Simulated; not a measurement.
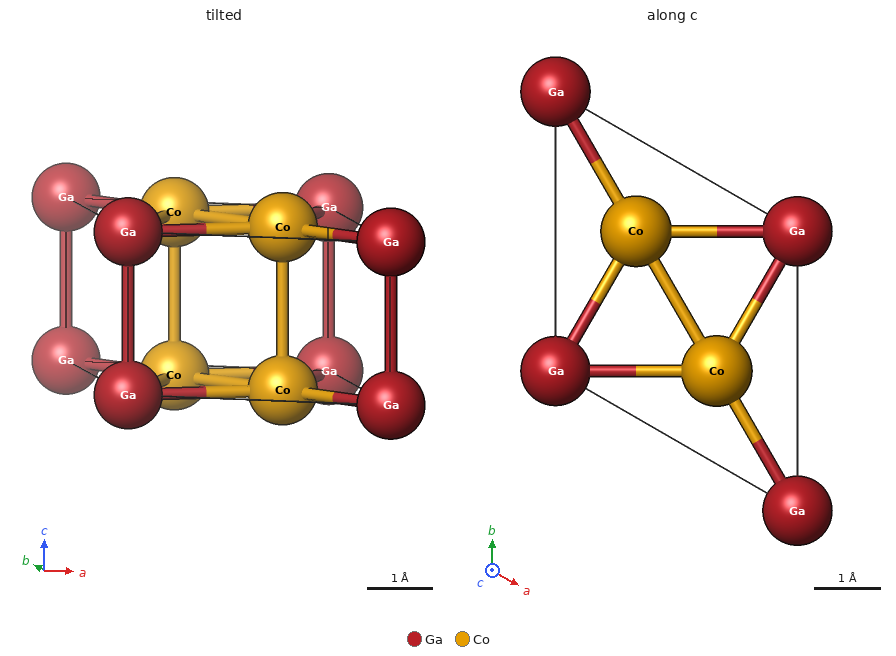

Crystal structure, ball-and-stick style, seen slightly off an axis and along the c axis. One conventional unit cell is framed, with atoms on its boundary repeated. Cell: a = 4.25 Å, b = 4.25 Å, c = 2.55 Å, α = 90.00°, β = 90.00°, γ = 120.00°.

The structure comes from a random cell made by a generator, so it need not be a real form of the compound. Earlier steps of the study, as a rule a relaxation of our own, may have changed the cell and positions, so they can lie some per cent off the listed ones. An electronic-structure calculation with the program was run on it.

Question: What can be read from this drawing?

Answer: This is GaCo$_{2}$. It is primitive hexagonal, space group P6/mmm (No. 191). With Z = 1, the cell contains 1 Ga, 2 Co. Ga is surrounded by six Co and two Ga (about 2.5 Å to Co, 2.5 Å to Ga). Co bonds to five Co and three Ga (about 2.5 Å to Co, 2.5 Å to Ga). The bonds build a three-dimensional framework.

Setup: DFT PBE, scalar-relativistic, plane waves, PAW; a 420 eV plane-wave basis, Brillouin-zone sampling on a 12×12×18 mesh, Gaussian smearing of 0.1 eV, collinear spins.

Question: Which atoms carry magnetic moments in this run, and how do they order?

Answer: The state reached is ferromagnetic. Sizes: Co 1.5 μB; net moment 2.8 μB in the run's cell of 3 atoms.

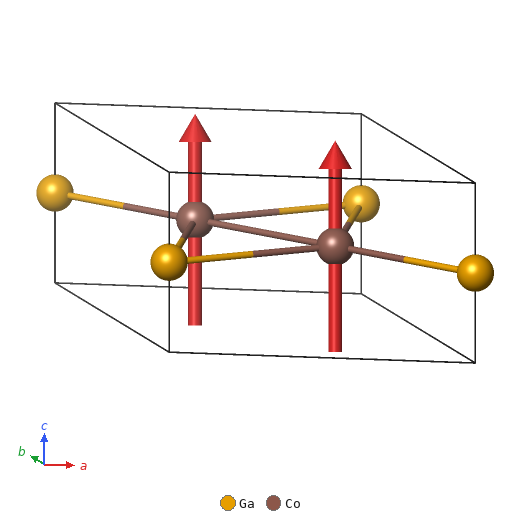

Site moments above 0.25 μB as arrows, small induced ones on non-metal atoms left out (red along the largest or up, blue against, purple across). The run's cell of 3 atoms is drawn, so axes and origin can differ from the first picture.

Question: What is the band gap, if any?

Answer: No gap: in this calculation bands cross the Fermi level.

Question: Give the Bader charge of each element.

Answer: Ga +0.14 e; Co -0.07 e.

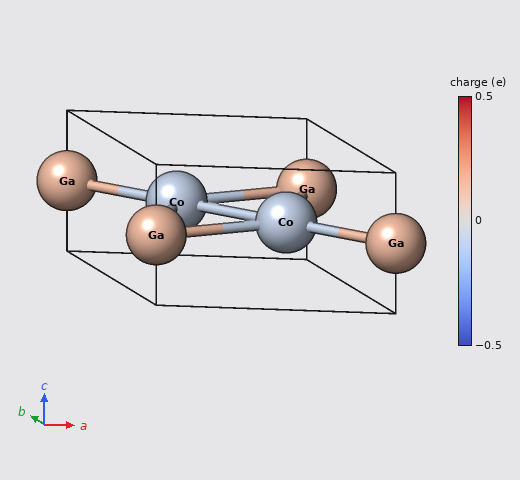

The atoms coloured by those charges. The run's cell of 3 atoms is drawn, so axes and origin can differ from the first picture.

Question: Has the structure come to rest?

Answer: Yes. All forces vanish to within 0.01 eV/Å. The pressure is 0.0 GPa, close to zero.

The run behind this (3 atoms in its input, 2 SCF iterations) took 57 s of wall time on one thread of AMD EPYC 7B13 (Zen 3), with a peak memory of 0.62 GiB. Launch command: `dft run input.yaml --threads 1 --pin off --max-ram 2560MiB --backend cpu --events-out ev --progress --plain --runs-dir out`. The host was shared, and the program was a development build.
